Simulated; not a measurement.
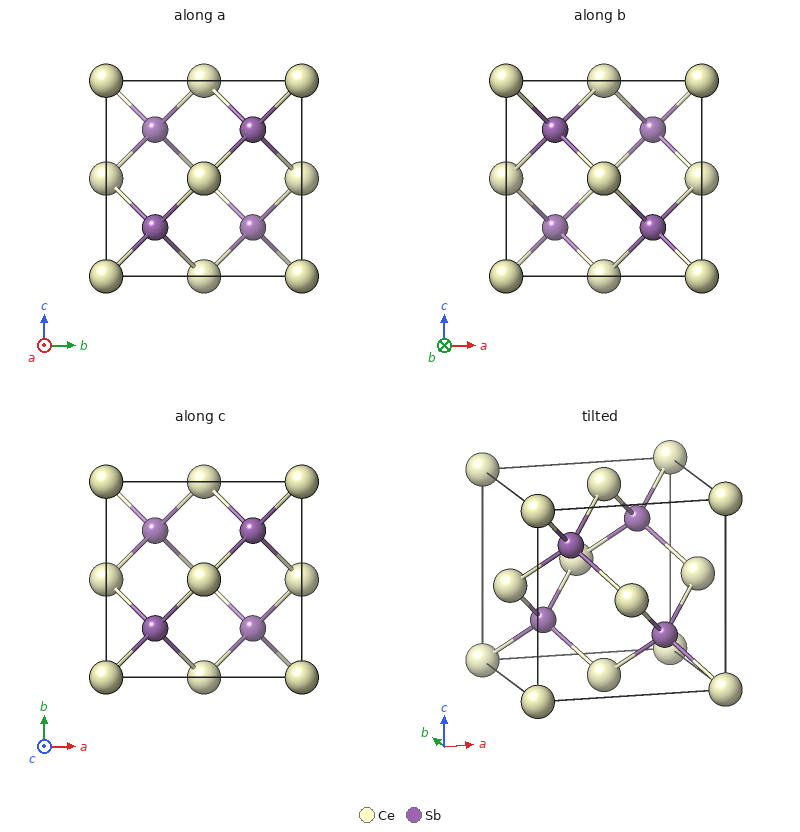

Ball-and-stick drawing of the structure, looking along the a axis, along the b axis, along the c axis and slightly off an axis. The frame is the conventional unit cell; atoms at its boundary are shown with their periodic copies.

Lattice parameters: a = 7.2839 Å, b = 7.2839 Å, c = 7.2839 Å, α = 90.000°, β = 90.000°, γ = 90.000°.

From the views, write a CIF in P1 with every atom of the cell.

Answer.
```cif
data_structure
_symmetry_space_group_name_H-M 'P 1'
_symmetry_Int_Tables_number 1
_cell_length_a 7.2839
_cell_length_b 7.2839
_cell_length_c 7.2839
_cell_angle_alpha 90.000
_cell_angle_beta 90.000
_cell_angle_gamma 90.000
_cell_volume 386.45
loop_
_atom_site_label
_atom_site_type_symbol
_atom_site_fract_x
_atom_site_fract_y
_atom_site_fract_z
_atom_site_occupancy
Ce1 Ce 0.0000 0.0000 0.0000 1
Sb1 Sb 0.2500 0.2500 0.7500 1
Ce2 Ce 0.0000 0.5000 0.5000 1
Sb2 Sb 0.2500 0.7500 0.2500 1
Ce3 Ce 0.5000 0.0000 0.5000 1
Sb3 Sb 0.7500 0.2500 0.2500 1
Ce4 Ce 0.5000 0.5000 0.0000 1
Sb4 Sb 0.7500 0.7500 0.7500 1
```

The cell started as a structure type filled with these elements by a generator (whether the compound takes this form wasn't checked). The cell was then strained or its atoms displaced on purpose. It was run through an electronic-structure code as a DFT input.

The PBE single point behind this (2 atoms in its input) took 14 s on 2 threads of Arm Neoverse V1, with a peak memory of 0.44 GiB. The command was `dft run input.yaml --threads 2 --pin off --max-ram 2662MiB --backend cpu --events-out ev --progress --plain --runs-dir out`. The host was shared, so the time is rough. The program was a development build.
